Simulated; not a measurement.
Nudged elastic band, with input and output: Sr8Ti8O23 (charge +2) (part 3 of 3)

The same run, continued: Sr8Ti8O23 (defect cell, 39 atoms in the cell, total charge +2); DFT, PBEsol, PAW, plane waves; cutoff 420 eV, 1×1×1 k-mesh, Fermi–Dirac smearing of 0.01 eV.

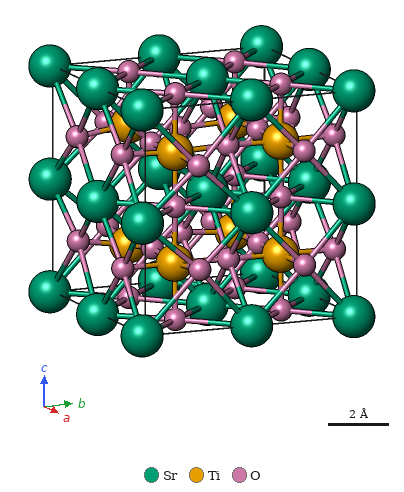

The starting structure (ball-and-stick view of the cell of the calculation, seen slightly off an axis).

**Log, continued**
```
SCF iter   1: F=—  HF=-60718.467279 eV  |F-HF|=—  |Δ(HF+E_count)|=         —  Δρ=4.82e-3  dr2=7.34e-2  ethr=2.26e-5  ⟨swp⟩=6.0  Hψ=864  notcnv=0
preconditioner: auto → Resta (q_TF=auto, 2.547 Å⁻¹)  ε∞=5.7  [insulator: Δε(μ)=2.618 eV  Ē_g=12.035 eV  σ=0.010 eV  W_gap=1.00  n_scr=122 (ndim 8)  ℏωp=26.0 eV  f_vac=0.008  D(μ)=0.00/eV (n_scr^D=0)  ε∞_Penn≈5.7]
SCF iter   2: F=—  HF=-60718.459019 eV  |F-HF|=—  |Δ(HF+E_count)|=   8.26e-3  Δρ=2.72e-3  dr2=2.65e-2  ethr=2.26e-5  ⟨swp⟩=2.0  Hψ=234  notcnv=0
SCF iter   3: F=—  HF=-60718.455388 eV  |F-HF|=—  |Δ(HF+E_count)|=   3.63e-3  Δρ=3.35e-4  dr2=6.04e-4  ethr=8.51e-6  ⟨swp⟩=4.0  Hψ=513  notcnv=0
SCF iter   4: F=—  HF=-60718.454034 eV  |F-HF|=—  |Δ(HF+E_count)|=   1.35e-3  Δρ=1.17e-4  dr2=7.04e-5  ethr=1.93e-7  ⟨swp⟩=2.0  Hψ=293  notcnv=0
SCF iter   5: F=—  HF=-60718.454531 eV  |F-HF|=—  |Δ(HF+E_count)|=   4.96e-4  Δρ=3.15e-5  dr2=6.11e-6  ethr=2.26e-8  ⟨swp⟩=2.0  Hψ=306  notcnv=0
SCF iter   6: F=—  HF=-60718.454533 eV  |F-HF|=—  |Δ(HF+E_count)|=   2.06e-6  Δρ=1.10e-5  dr2=5.49e-7  ethr=1.96e-9  ⟨swp⟩=2.0  Hψ=311  notcnv=0
SCF iter   7: F=-60718.454533 eV  HF=-60718.454533 eV  |F-HF|=8.99e-9  |Δ(HF+E_count)|=   1.54e-7  Δρ=3.61e-6  dr2=6.53e-8  ethr=3.21e-11  ⟨swp⟩=5.0  Hψ=660  notcnv=0
SCF 122 converged in 7 iterations: F = -60718.454533 eV  dr2 = 6.53e-8
  greatest PAW one-centre occupation: 0.999 electrons in one spin orbital (limit 2), on the Ti atom at site 11 (counted from 0), in its partial waves of l = 0
NEB iter  15: max|band force component| = 5.993e-2 eV/Å  barrier→ = 0.4851 eV  barrier← = 0.4850 eV  CI = image 3  CI's point: of a kind that is not told: the force calls were inconclusive, a negative curvature could not be distinguished from the path's own, the only one lies far off the path, or fixed occupations may fill a level only in part  Δτ_max = 0.0000 Å  (245 SCF iters)
```

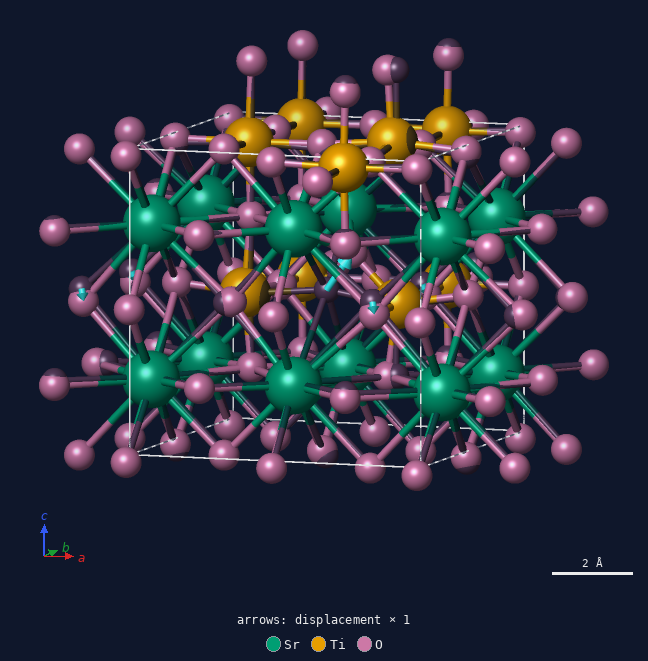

Start (faint) and end (solid) with the displacements as teal arrows, at true length (ball-and-stick view of the cell of the calculation (origin shifted), with bonded neighbours outside it, seen slightly off an axis). The atom that moves furthest is O24 (1.19 Å). Largest moves by element: O 1.19 Å, Ti 0.13 Å, Sr 0.10 Å. The lattice vectors keep their values. Distances before and after: Ti13–O24 2.063 → 3.081 Å, Sr3–O24 2.909 → 3.857 Å, Sr1–O24 2.968 → 3.857 Å, Sr2–O24 2.691 → 2.363 Å. Near contacts open: Sr1–O24 (2.97 → 3.86 Å), Sr3–O24 (2.91 → 3.86 Å), Ti13–O24 (2.06 → 3.08 Å). Among the angles that change: O24–Ti9–O28 162.9° → 126.1°, O17–Ti9–O24 99.3° → 126.0°, Sr2–O24–Sr4 97.6° → 120.1°. (Atoms are counted from 1 in the order of the input.)

```
SCF converged after 6 iterations
Free energy (F): -60717.994935 eV
Harris-Foulkes:  -60717.994935 eV  (|F-HF|=2.62e-10)
Internal energy: -60717.994935 eV  (E = F + TS)
E sigma→0 (E₀):  -60717.994935 eV
Fermi energy:    10.900658 eV
--- Per-component energies (eV) ---
  E_band       = -1700.990859
  E_kinetic    = 8165.417947
  E_local      = -19196.629061  (includes V_loc(G=0)·N_el)
  E_nonlocal   = 2761.101442
  E_hartree    = 6741.673057
  E_xc         = -3835.812577
  E_vxc        = -4433.047102  (∫ρ·V_xc dr)
  E_paw        = -32815.323926  (= ΣΔE_a)
  E_vpaw       = -2481.237527  (= ΣTr[D̂ρ^β])
  E_aug_tail   = 0.057413  (compensation charges beyond the density's cutoff)
  E_ewald      = -22541.480707
  E_core_change = 3.001476  (= ΣΔE_core)
  E_smearing   = -0.000000  (= −TS)
  E_closure    = -0.000000  (closes the sum)
  E_deformation_potential = 41.227651  (in the stress; not in F)
  Σ components = -60717.994935   (vs F -60717.994935, Δ=0.00e0)
--- Forces (eV/Å), atoms counted from 1 ---
  atom   1  Sr     0.00300903     0.00193839     0.00333711
  atom   2  Sr     0.00133065     0.00144524     0.00354977
  atom   3  Sr     0.00384824     0.00274122     0.00218059
  atom   4  Sr     0.00433989     0.00186303     0.00250551
  atom   5  Sr     0.00390554     0.00201350     0.00553106
  atom   6  Sr     0.00345654     0.00300031     0.00420763
  atom   7  Sr     0.00233186     0.00316733     0.00477076
  atom   8  Sr     0.00218114     0.00144775     0.00412640
  atom   9  Ti     0.00375948     0.01095194     0.00290310
  atom  10  Ti     0.00526604     0.00799057     0.00633499
  atom  11  Ti     0.02326811     0.01301472     0.01134529
  atom  12  Ti     0.01063079     0.00949772     0.01368533
  atom  13  Ti     0.00170524     0.00294980     0.00842030
  atom  14  Ti     0.00772445     0.00870189     0.00985436
  atom  15  Ti     0.02085976     0.00247107     0.00969366
  atom  16  Ti     0.01517341     0.00766712     0.00438167
  atom  17  O      0.00021476    -0.00219391     0.00184136
  atom  18  O     -0.00843798    -0.00547634    -0.00897907
  atom  19  O     -0.00837714    -0.00403049    -0.00436538
  atom  20  O     -0.00211965    -0.00224257    -0.00749103
  atom  21  O     -0.00087076    -0.00185020    -0.00289158
  atom  22  O     -0.01079052    -0.00209150    -0.00421686
  atom  23  O     -0.00960546    -0.00196775    -0.00108318
  atom  24  O     -0.00060916    -0.00216213    -0.00355312
  atom  25  O     -0.00535700    -0.00555167    -0.00417975
  atom  26  O     -0.01425986    -0.00387278    -0.00458009
  atom  27  O     -0.00684937    -0.00272788    -0.00383244
  atom  28  O     -0.00418809    -0.00546234    -0.00334338
  atom  29  O     -0.00171797    -0.00321735    -0.00560973
  atom  30  O     -0.00987870    -0.00184293    -0.00818762
  atom  31  O     -0.00575222    -0.00553472    -0.00594320
  atom  32  O     -0.00610058    -0.00225461    -0.00380333
  atom  33  O     -0.00082530    -0.00573264    -0.00565310
  atom  34  O     -0.00446038    -0.01014552    -0.00263612
  atom  35  O     -0.00287840    -0.00298613    -0.00657405
  atom  36  O     -0.00030962    -0.00126651    -0.00312928
  atom  37  O     -0.00419190    -0.00482414    -0.00351108
  atom  38  O     -0.00296055    -0.00021970    -0.00309953
  atom  39  O     -0.00244771    -0.00319029    -0.00196768
  max |Σ_I F_I| component: 3.83e-5 eV/Å
--- Band table (eV) ---
  k-point 0: bands = ["-46.3698", "-46.3618", "-46.3138", "-46.2709", "-46.2705", "-46.2262", "-46.1804", "-46.0248", "-22.9592", "-22.9533", "-22.7874", "-22.7847", "-22.7720", "-22.7662", "-22.7601", "-22.7526", "-22.7299", "-22.7217", "-22.7159", "-22.7027", "-22.6859", "-22.6739", "-22.6663", "-22.6611", "-22.6556", "-22.6442", "-22.6160", "-22.6131", "-22.6039", "-22.5921", "-22.5876", "-22.5620", "-22.5453", "-22.5066", "-22.5000", "-22.4894", "-22.4841", "-22.4164", "-22.0294", "-22.0112",
      "-7.7862", "-7.6679", "-7.5707", "-7.4866", "-7.4033", "-7.1586", "-7.0786", "-6.9946", "-6.7600", "-6.7273", "-6.6372", "-6.6120", "-6.5955", "-6.5254", "-6.4923", "-6.4406", "-6.4361", "-6.4233", "-6.3847", "-6.3560", "-6.3144", "-6.2546", "-6.1815", "-4.8020", "-4.7056", "-4.6767", "-4.6438", "-4.6121", "-4.5945", "-4.5714", "-4.5131", "-4.4801", "-4.4736", "-4.4243", "-4.4112", "-4.3990", "-4.3611", "-4.3091", "-4.2738", "-4.2215",
      "-4.1953", "-4.0343", "-4.0085", "-3.9775", "-3.8983", "-3.8467", "-3.4836", "5.3756", "5.4422", "5.4558", "5.4731", "5.4909", "5.5617", "5.6172", "5.6414", "5.7032", "5.7226", "5.7674", "5.8397", "5.8759", "5.8881", "5.9376", "5.9624", "6.0427", "6.1895", "6.2240", "6.4113", "6.4711", "6.5249", "6.5832", "6.5976", "6.6444", "6.7218", "6.7846", "6.8298", "6.8450", "6.8891", "6.9296", "6.9564", "6.9709",
      "7.0200", "7.0668", "7.1304", "7.2025", "7.2900", "7.4008", "7.5581", "7.6003", "7.7364", "7.8334", "8.0167", "8.0484", "8.1195", "8.3061", "8.3310", "8.3727", "8.4288", "8.4732", "8.4923", "8.5159", "8.5328", "8.5519", "8.5972", "8.6272", "8.6949", "8.7605", "8.8199", "8.8298", "8.9272", "8.9759", "9.0670", "9.2193", "9.3519", "9.4078", "9.4517", "9.5483", "12.2530", "12.3332", "12.3702", "12.4140",
      "12.5117", "12.6045", "12.9083", "13.1608", "13.2987", "13.3598", "13.3930", "13.4237", "13.4782", "13.4996", "13.5032", "13.5435", "13.5649", "13.6082", "13.7569", "13.9256", "13.9433", "13.9813", "14.0274", "14.1622", "14.1783", "14.8736", "14.9718", "15.0112", "15.0424", "15.0956", "15.3347", "15.4715", "15.7121", "15.9164", "16.0231", "16.0895", "16.3802", "16.5218", "16.7049"]
--- NEB band (7 images, 15 band iterations, 743 SCF iterations, 127 more in tests of the images' electronic states and relaxations of end points) ---
  forward barrier  = 0.485108 eV
  backward barrier = 0.484953 eV
  lagrangian_above_aufbau_ev (what the smearing adds, to first order; not taken off the barriers): saddle image -0.000000 eV, end points -0.000000 and -0.000000 eV
  climbing image's point = of a kind that is not told: the force calls were inconclusive, a negative curvature could not be distinguished from the path's own, the only one lies far off the path, or fixed occupations may fill a level only in part (lowest curvatures found: -1.23 and 0.19 eV/Å²)
  energies are F+E_penalty+E_count in eV, relative to image 0
  image     s (Å)  Δ vs image 0  max|band force component| (eV/Å)
      0    0.0000      0.000000                                 —
      1    0.4950      0.077829                          2.296e-2
      2    0.9903      0.344371                          3.950e-2
  *   3    1.4849      0.485108                          2.320e-2
      4    1.9919      0.340894                          5.993e-2
      5    2.4985      0.076817                          4.491e-2
      6    3.0049      0.000156                                 —
  climbing-image geometry (image 3):
  cell:  # Å, volume = 471.4234 Å³
    - [7.782821, 0.0, 0.0]
    - [0.0, 7.782821, 0.0]
    - [0.0, 0.0, 7.782821]
  atoms:
    - { symbol: Sr, position: [0.9922022225930108, 0.9873576229182013, 0.993449979378704] }
    - { symbol: Sr, position: [0.9933059532335788, 0.9860229846933227, 0.5052730280195927] }
    - { symbol: Sr, position: [0.9927742859332764, 0.5104006424925215, 0.9923746484895349] }
    - { symbol: Sr, position: [0.9933182237851198, 0.5117550317226961, 0.5070305745900269] }
    - { symbol: Sr, position: [0.5029349332562327, 0.9866860058738294, 0.9927857767981632] }
    - { symbol: Sr, position: [0.505806591033028, 0.9853901464442287, 0.502586493269482] }
    - { symbol: Sr, position: [0.5026826137951871, 0.5093418762775637, 0.9929734051958887] }
    - { symbol: Sr, position: [0.5049137165360505, 0.5111031676709118, 0.504309307166878] }
    - { symbol: Ti, position: [0.2597793944904445, 0.2465837773447479, 0.2407911668678462] }
    - { symbol: Ti, position: [0.23803292234802895, 0.2501750956549963, 0.7682291800251666] }
    - { symbol: Ti, position: [0.24948484733179146, 0.7466690121887011, 0.2465546651680257] }
    - { symbol: Ti, position: [0.24861747286272493, 0.7504313784170749, 0.7446598966521746] }
    - { symbol: Ti, position: [0.7320611583562145, 0.24731326100038928, 0.255886037991528] }
    - { symbol: Ti, position: [0.7452812813979613, 0.24721709072383938, 0.7470557577121711] }
    - { symbol: Ti, position: [0.7520175869939781, 0.7451469909944619, 0.2477752883709449] }
    - { symbol: Ti, position: [0.747869129304328, 0.7472266356172385, 0.7483993112261943] }
    - { symbol: O, position: [0.2223011654172263, 0.25158331986654714, 0.0019154036450880958] }
    - { symbol: O, position: [0.25498559399809045, 0.74840932302795, -0.009305208172996899] }
    - { symbol: O, position: [0.2553379374909849, 0.7507792983735091, 0.49491649552365624] }
    - { symbol: O, position: [0.7544281797733137, 0.252456549785134, 0.01135319164030771] }
    - { symbol: O, position: [0.7515802768770804, 0.2537241124839432, 0.5047182234507996] }
    - { symbol: O, position: [0.7523658445694492, 0.7520223734321504, 0.0016795298133528225] }
    - { symbol: O, position: [0.7507020989367937, 0.7509329491311331, 0.5013903324473237] }
    - { symbol: O, position: [0.1009164074684473, 0.24956750788504584, 0.39961181049539873] }
    - { symbol: O, position: [-0.002429383720150205, 0.2515270489577774, 0.7497892055412813] }
    - { symbol: O, position: [0.007411486883077041, 0.7516472248295516, 0.24659109683197417] }
    - { symbol: O, position: [0.0015527989883534258, 0.7502277527849066, 0.7520074412780602] }
    - { symbol: O, position: [0.4994221033740581, 0.250978072349838, 0.27834302295948904] }
    - { symbol: O, position: [0.49246849923602054, 0.25037562609010544, 0.7487448679091006] }
    - { symbol: O, position: [0.5114053296346449, 0.751042043193204, 0.24895223702410316] }
    - { symbol: O, position: [0.5006687064613894, 0.7512866542950737, 0.7496111763926764] }
    - { symbol: O, position: [0.26550452425135673, 0.0007006482937339503, 0.23555006281623955] }
    - { symbol: O, position: [0.2493745090913939, 0.0064366322150274805, 0.7323146936271817] }
    - { symbol: O, position: [0.2659921785414631, 0.5001342608622169, 0.23906538771709135] }
    - { symbol: O, position: [0.2501071977374704, 0.4932536667555343, 0.7288267784492668] }
    - { symbol: O, position: [0.771522140526716, 0.008390253127233622, 0.2550888428630818] }
    - { symbol: O, position: [0.7488566703160306, 0.0007626327975558127, 0.7541464120470929] }
    - { symbol: O, position: [0.7708391815819753, 0.4959278024271565, 0.2535404546557027] }
    - { symbol: O, position: [0.7479412193138549, 0.5022815270009462, 0.7552100241224051] }
```

The PBEsol path search behind this (39 atoms in its input) took 28 s (wall time) on one NVIDIA GB300 GPU, with 32 threads of Arm Neoverse V2. Command: `dft run in.yaml --threads 32 --pin off --max-ram 171000MiB --runs-dir r --events-out ev --progress --plain --backend cuda --devices 0,`. The host was shared, so the time is rough. The program was a development build.
